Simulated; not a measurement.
A series of calculations on Al₄₉O₇₂

### Relaxation

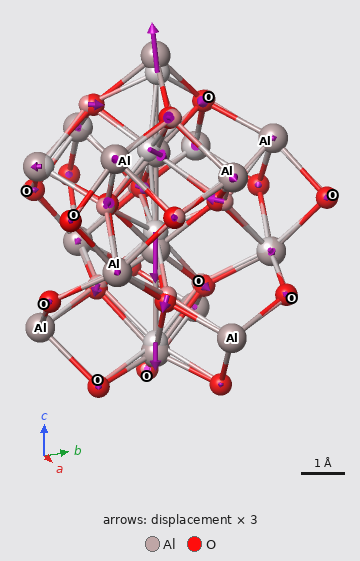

This is a relaxation of a defect cell of composition Al49O72 (cell charge +2). The starting structure is drawn faded, the final one solid; purple arrows show the displacements, magnified 3 times.

Style: ball-and-stick. Shown: the atoms within 4.2 Å of the atom that moves most (axes of the cell of the calculation (origin shifted)), slightly off an axis.

These are results of DFT, PBEsol, PAW, plane waves, not measurements. Set-up: plane-wave cutoff 420 eV; k-point mesh 1 × 1 × 1; mesh shifted by (0.25, 0.25, 0.25); collinear spin; atoms relaxed in a fixed cell; force threshold 0.03 eV/Å; at most 80 steps.

Q: Describe the change and its energy.

A: The largest moves, 0.41 Å, are those of Al atoms. By element the largest moves are Al 0.41 Å, O 0.18 Å. The cell doesn't change. Near-neighbour distances that change, for instance: Al–Al 1.841 → 2.323 Å, Al–Al 2.025 → 2.322 Å, Al–O 2.159 → 1.875 Å, Al–O 2.129 → 1.874 Å. Among the angles between lasting bonds that change: Al–O–Al 59.9° → 74.1°, Al–O–Al 117.1° → 128.2°, Al–O–Al 86.4° → 97.3°. Over 6 geometry steps the energy falls by 7.771 eV per cell of the calculation. Largest force component: 17 eV/Å at the start, 0.028 eV/Å at the end.

Limits of the set-up: the cell is charged, on a uniform background, and energies carry no finite-size correction.

### Relaxation

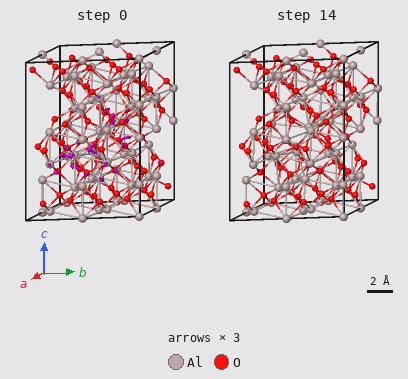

The structure of a defect cell of composition Al49O72 before (left) and after (right) a relaxation, at one scale. The purple arrows give the displacements, magnified 3 times.

A ball-and-stick model of the cell of the calculation (origin shifted), seen slightly off an axis.

These are results of DFT, PBEsol, PAW, plane waves, not measurements. Settings: plane-wave cutoff 420 eV; k-point mesh 1 × 1 × 1; mesh shifted by (0.25, 0.25, 0.25); collinear spin; atoms relaxed in a fixed cell; force threshold 0.03 eV/Å; at most 80 steps.

Summarise the run.

The largest move is that of an Al atom, 0.53 Å along [0 2 1]. Largest moves by element: Al 0.53 Å, O 0.41 Å. The cell stays as it was. Near-neighbour distances that change, for instance: Al–O 1.880 → 2.609 Å, Al–O 1.897 → 2.618 Å, Al–O 2.129 → 2.770 Å, Al–O 1.882 → 2.368 Å. Near contacts open: Al–O (1.88 → 2.61 Å), Al–O (1.90 → 2.62 Å). Bond angles that change, for instance: Al–O–Al 132.6° → 152.4°, Al–O–Al 129.4° → 111.7°, Al–O–Al 131.8° → 116.5°. Over 12 accepted moves (14 points after the start) the energy falls by 8.150 eV per cell of the calculation. Largest force component: 15 eV/Å at the start, 0.01 eV/Å at the end. The line search rejected the trial step at point 7 of the run, counted from 0. 1 step only repeated the SCF at the same geometry.

### Defect

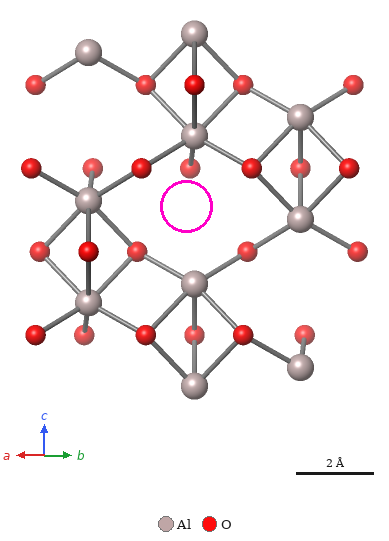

Perfect Al₂O₃. The picture is a ball-and-stick view of the atoms within 5.4 Å of one point, in a slice 3.4 Å thick across the line of sight, seen along [110].

Method: DFT, PBEsol, PAW, plane waves. Set-up: plane-wave cutoff 420 eV; k-point mesh 1 × 1 × 1; mesh shifted by (0.25, 0.25, 0.25); collinear spin. Fermi-Dirac smearing of 0.01 eV. A uniform background neutralises the charged cell. The axes drawn are those of the host's conventional cell.

An extra aluminium atom is put between the host's atoms (an interstitial) at the ringed place, in charge state +2. The supercell has 120 sites, and the atoms are relaxed at the host's cell.

Q: Predict the relaxed surroundings of the defect.

A: The Al atom starts at a place that has, in the undisturbed host, about 6 O at 1.85 to 2.13 Å, 2 Al at 1.85 to 2.03 Å around it and ends with 6 O at 1.87 to 1.88 Å. Of the host's atoms, an aluminium atom moves furthest from its site, by 0.40 Å. The Al atom itself moves about 0.23 Å from where it was put, the exact value depending on how a shift of the host is counted. The cell's net moment is 0.55 μB.

The relaxed defect, seen from the same direction:

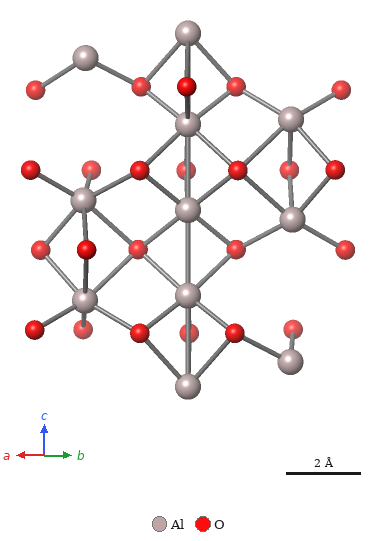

Limits of the set-up: the cell is charged, on a uniform background, and energies carry no finite-size correction.

Run times: of two timed runs behind this (inputs of 121 atoms), the shorter took 10 s of wall time and the longer 18 s, on one NVIDIA GB200 GPU, with 8 threads of Arm Neoverse V2. Of these: PBEsol relaxation, 10 s. Launch command: `dft run in.yaml --threads 8 --pin off --max-ram 118750MiB --runs-dir r --events-out ev --progress --plain --backend cuda --devices 0, --max-vram 170GiB`. The machines were shared, and the program was a development build.
